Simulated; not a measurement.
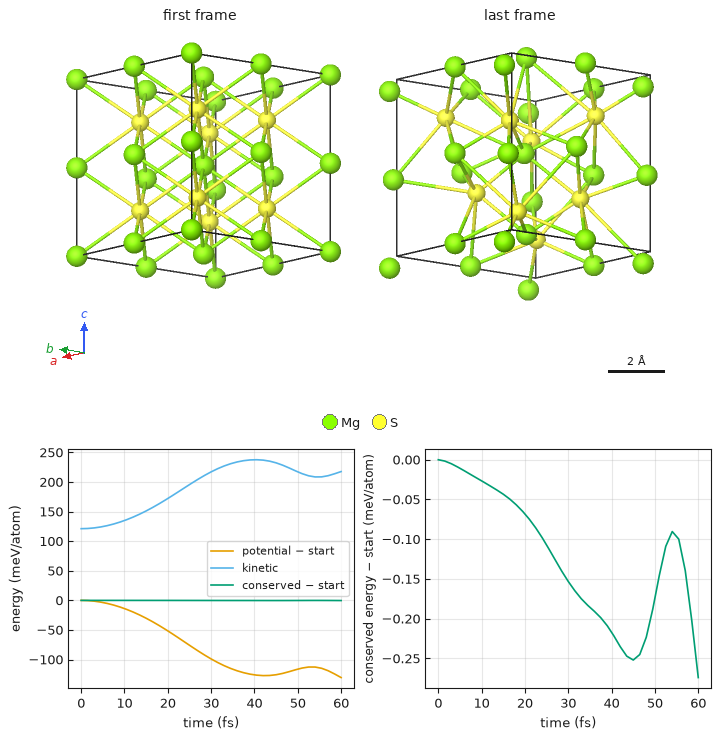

Molecular dynamics of a 16-atom cell of MgS (built on the CsCl type), 60 fs long. A ball-and-stick model of the simulation cell, seen from a free direction. Bonds to atoms that aren't drawn are left out.

The calculation used an electronic-structure code, DFT, r2SCAN, plane waves, PAW. Set-up: plane-wave cutoff 500 eV; k-point mesh 2 × 2 × 2; Fermi-Dirac smearing 0.086 eV; Nosé-Hoover thermostat (NVT); set temperature 1000 K; time step 1.5 fs.

Check the integration.

Answer. The conserved quantity stays between −0.27 and 0 meV per atom of its start. A straight-line fit has a slope that amounts to −0.23 meV per atom over 60 fs (0.1 % of the mean kinetic energy), and the ripple about it is 0.1 % of the kinetic energy's fluctuation. With a drift under 2 % and a ripple under 7 %, the integration is accurate. The mean temperature in the second half is 1848 K (standard deviation 84 K). That is above the set 1000 K, because the structure releases potential energy faster than the thermostat removes it. The potential energy in the second half lies on average 119 meV per atom below the first frame.

The run took 3.7 min on 4 threads of Intel(R) Xeon(R) Processor @ 2.70GHz, with other jobs on the host, peak memory 1.4 GiB.
